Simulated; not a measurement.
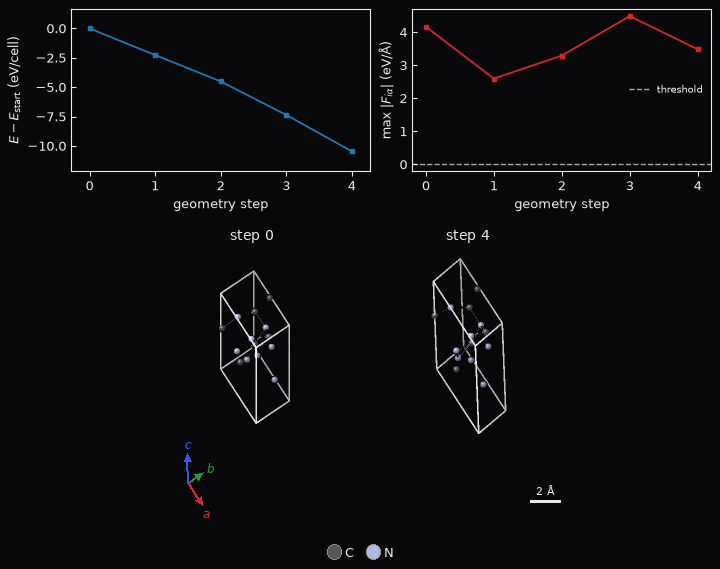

First and last geometry of a relaxation of solid C3N4 (a generated structure, set up in P1) (coarse preliminary run), with the history of the run. A ball-and-stick model of the cell of the calculation, reduced to other axes, seen slightly off an axis. Lengths and directions refer to the drawn axes.

Computed with DFT PBE, scalar-relativistic, plane waves, PAW.

The input:
```yaml
crystal:
  lattice:
    - [-0.0278118108, 3.8630563944, 3.8300939534]
    - [3.7494531816, 0.0608392144, 3.7414429283]
    - [3.7467043347, 3.7716565223, 0.0635880613]
  atoms:
    - { symbol: C, position: [0.4591815401, -0.0110164025, 0.5279165288] }
    - { symbol: C, position: [0.4524391937, 0.018507175, 0.0382459224] }
    - { symbol: C, position: [0.0271069314, 0.0118860594, 0.4692542584] }
    - { symbol: C, position: [0.0479237384, 0.4630862558, 0.0290458043] }
    - { symbol: C, position: [0.0195709347, 0.480353392, 0.5142986149] }
    - { symbol: C, position: [0.5282350906, 0.5223095472, -0.0656933854] }
    - { symbol: "N", position: [0.8648706284, 0.4629071022, 0.8613330773] }
    - { symbol: "N", position: [0.106629034, 0.13684738, 0.1688673823] }
    - { symbol: "N", position: [0.7829941625, 0.8597735169, 0.9011313073] }
    - { symbol: "N", position: [0.6073396109, 0.1137041942, 0.1000157524] }
    - { symbol: "N", position: [0.8695741899, 0.8815201369, 0.4009164408] }
    - { symbol: "N", position: [0.4579001501, 0.8731412721, 0.8608446626] }
    - { symbol: "N", position: [0.1339868772, 0.1448442744, 0.5471764212] }
    - { symbol: "N", position: [0.142247918, 0.5421360962, 0.1466472126] }
basis:
  ecutwfc: 420
kpoints:
  mp_grid: { grid: [6, 6, 6] }
hamiltonian:
  xc: pbe
scf:
  occupations: { method: gaussian, width: 0.2 }
  lower_state_search: "off"
output:
  forces: true
  stress: true
  eigenvalues: true
relax:
  adjacent_minimum: "off"
  f_tol: 0.025
  max_steps: 60
  cell: { stress_tol: 0.25 }
```

Run as
```bash
dft run input.yaml --threads 1 --pin off --max-ram 2560MiB --backend cpu --events-out ev --progress --plain --runs-dir out
```

### Did the run converge, and what did it change?

The run was cut off at its time limit before the relaxation converged, so the last structure is only a point on the way. The largest move relative to the cell is that of N9, 0.51 Å roughly along [−1 −3 1]. By element the largest moves are N 0.51 Å, C 0.50 Å. The volume changes by +19.0 %, with a 5.225 → 6.040 Å (+15.6 %), b 5.297 → 5.159 Å (−2.6 %), c 5.333 → 6.134 Å (+15.0 %), α 90.1° → 89.5°, β 119.0° → 123.0°, γ 119.3° → 120.9°. Among the contacts that change: C1–N10 1.839 → 2.763 Å, C3–N9 1.937 → 2.721 Å, C6–N14 1.784 → 2.551 Å, C1–N11 1.831 → 2.476 Å. Near contacts open: C5–N14 (1.61 → 2.11 Å). Among the angles between lasting bonds that change: N11–C3–N13 173.6° → 140.2°, N7–C6–N12 89.1° → 120.3°, N7–C4–N14 164.0° → 137.4°. The space group stays P1 (No. 1). After 4 geometry steps the energy has fallen by 10.454 eV per cell of the calculation. The largest force component goes from 4.2 to 3.5 eV/Å. Pressure: 20.38 GPa at the start and 1.36 GPa at the end.

Time and hardware: the PBE cell relaxation behind this (14 atoms in its input) was stopped at its time limit after 7.1 min of wall time on one thread of Arm Neoverse V1, with a peak memory of 0.63 GiB. The host was shared with other jobs. The program was a development build.
